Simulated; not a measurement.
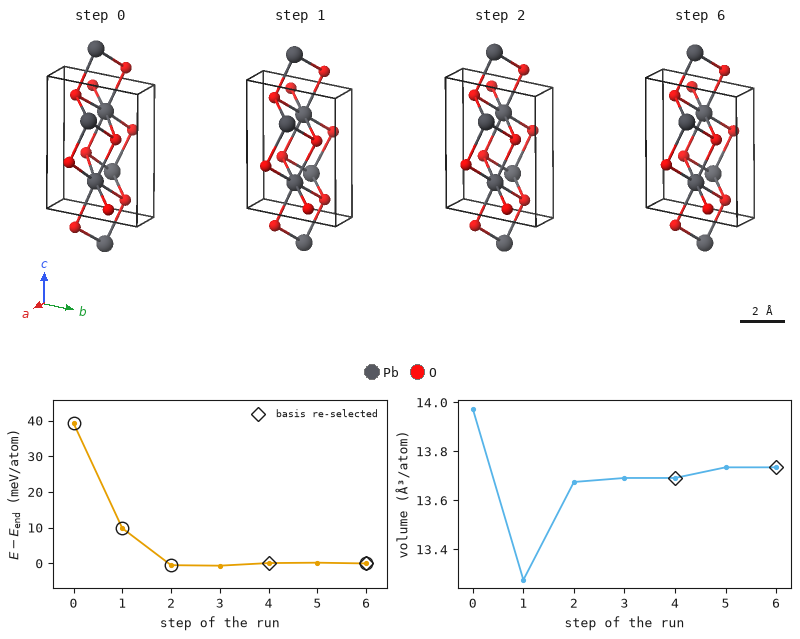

Frames of a relaxation of solid PbO2 (a generated structure, set up in P1) (coarse preliminary run), marked on the history of the run. A ball-and-stick model of the cell of the calculation, seen slightly off an axis.

Level of theory: DFT PBE+D3(BJ), scalar-relativistic, plane waves, PAW. (plane-wave cutoff 420 eV; k-point mesh 6 × 6 × 4; occupations gaussian; smearing width 0.2 eV; no spin polarisation; cell and atoms relaxed; force threshold 0.025 eV/Å; at most 60 steps)

**What happens along the run?**

The atom that moves furthest relative to the cell is an O atom (0.14 Å along [−1 −2 −2]). Largest moves by element: O 0.14 Å, Pb 0.08 Å. The drawn cell changes as follows: a 3.486 → 3.492 Å (+0.2 %), b 4.352 → 4.391 Å (+0.9 %), c 6.169 → 6.049 Å (−1.9 %), α 102.2° → 103.3°, β 91.4° → 90.0°, γ 112.7° → 113.4°; the volume changes by −1.7 %. Near-neighbour distances that change, for instance: O–Pb 2.391 → 2.243 Å, O–Pb 2.149 → 2.243 Å, O–Pb 2.184 → 2.243 Å, O–Pb 2.296 → 2.243 Å. Bond angles that change, for instance: Pb–O–Pb 107.8° → 102.2°, O–Pb–O 107.5° → 102.2°, O–Pb–O 73.0° → 77.8°. The space group (tolerance 0.01 Å) goes from P1 (No. 1) to R-3m (No. 166). Over 4 accepted moves (6 points after the start) the energy falls by 39.3 meV per atom. The largest force component goes from 1.3 to 0.0011 eV/Å. Pressure: 0.18 GPa at the start and 0.02 GPa at the end. The SCF was repeated twice at an unchanged geometry on a basis and grid sized afresh for the cell, which shifted the energy by 0.7 meV per atom at most. The run took 2.4 min on 1 thread of Arm Neoverse V2, with other jobs on the host, peak memory 0.42 GiB. Energy changes below include the shifts from bases selected anew. From step 0 to 1: an O atom moves most (0.18 Å), volume −5.0 %, energy −29.4 meV per atom. From step 1 to 2: an O atom moves most (0.06 Å), volume +3.0 %, energy −10.4 meV per atom. From step 2 to 6: volume +0.4 %, energy +0.5 meV per atom.
